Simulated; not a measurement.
The calculation's input:

```
crystal:
  lattice:
    - [4.4500397, 0.0, 0.0]
    - [0.0, 4.4500397, 0.0]
    - [0.0, 0.0, 18.8565787]
  atoms:
    - { symbol: Al, position: [0.0, 0.0, 0.826562] }
    - { symbol: Al, position: [0.5, 0.5, 0.663194] }
    - { symbol: Al, position: [0.0, 0.0, 0.5] }
    - { symbol: Al, position: [0.5, 0.5, 0.336806] }
    - { symbol: Al, position: [0.0, 0.0, 0.173438] }
    - { symbol: In, position: [0.5, 0.5, 0.0] }
    - { symbol: Sb, position: [0.5, 0.0, 0.744827] }
    - { symbol: Sb, position: [0.0, 0.5, 0.581586] }
    - { symbol: Sb, position: [0.5, 0.0, 0.418414] }
    - { symbol: Sb, position: [0.0, 0.5, 0.255173] }
    - { symbol: Sb, position: [0.5, 0.0, 0.092788] }
    - { symbol: Sb, position: [0.0, 0.5, 0.907212] }
basis:
  ecutwfc: 420
kpoints:
  mp_grid: { grid: [6, 6, 2] }
hamiltonian:
  xc: pbe
scf:
  occupations: { method: gaussian, width: 0.02 }
output:
  forces: true
  stress: true
  eigenvalues: true
  write_density: true
  write_potential: true
  elf: true
  volumetric_format: npy
relax:
  adjacent_minimum: "off"
  f_tol: 0.01
  max_steps: 80
  cell: { stress_tol: 0.05 }
```

Run with:

```sh
dft run input.yaml --threads 4 --pin off --max-ram 8192MiB --backend cpu --events-out ev --progress --plain --runs-dir out
```

Below, planes, directions and counts refer to the conventional cell (a = 4.45 Å, b = 4.45 Å, c = 18.86 Å, α = 90.00°, β = 90.00°, γ = 90.00°).

Space group P-4m2; a structure generated by program, which may or may not match a known phase.

Method: DFT PBE, scalar-relativistic, plane waves, PAW.

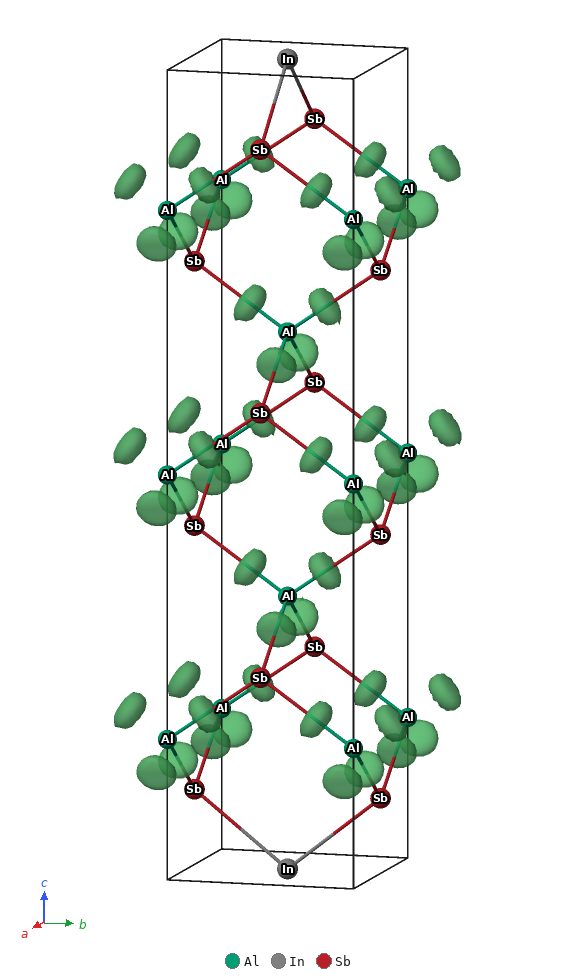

Al$_{5}$InSb$_{6}$. Isosurface of the ELF at 0.85 (green), seen slightly off an axis. Only the valence region is drawn (cores and ρ < 0.01 e/Å³ removed). Sticks mark near contacts.

**Where are the electrons localised?**

At this value the surface marks out 20 regions between bonded Al–Sb atoms (shared pairs), counted in one cell of 12 atoms. Regions shared between cells count once. Profiles from the grid: Al–Sb (2.70 Å): the ELF peaks at about 0.90 between the atoms: a covalent bond. In–Sb (2.83 Å): the ELF peaks at about 0.65 between the atoms.

**Metal or insulator at this level of theory?**

It is gapped, with a Kohn–Sham gap of 0.88 eV at the computed k-points (the band edges may lie off the mesh, which would make the gap smaller).

The PBE cell relaxation behind this (12 atoms in its input) took 51 s (wall time) on 4 threads of AMD EPYC 7R43 (Zen 3), with a peak memory of 1.2 GiB. The host was shared, so the time is rough. The program was a development build.
